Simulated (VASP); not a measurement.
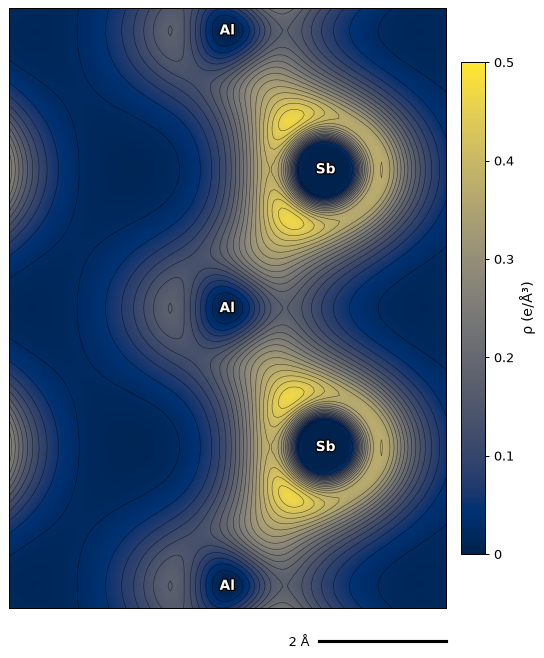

The picture shows: AlSb. Valence pseudo-density on the (110) plane of the conventional cell.

Space group F-43m; a generated structure, not necessarily the stable one.

Method: VASP Kohn-Sham DFT of a periodic cell, r2SCAN, VASP PAW PBE potentials, recommended in VASP.

Core electrons are frozen (PAW), and the valence fields are smoothed inside the atomic spheres.

Q: What do the fields say about this system?

A: The plane passes through Al and Sb nuclei. Al–Sb (2.68 Å): ρ is about 0.39 e/Å³ halfway. Between the atoms the lowest density in this plane is 0.01 e/Å³.

Timing: the VASP run behind this (2 atoms in its input) needed 2.2 min (wall time) on one MPI rank of Intel Xeon Platinum 8375C (Ice Lake). The host was shared with other jobs, which can slow a run.
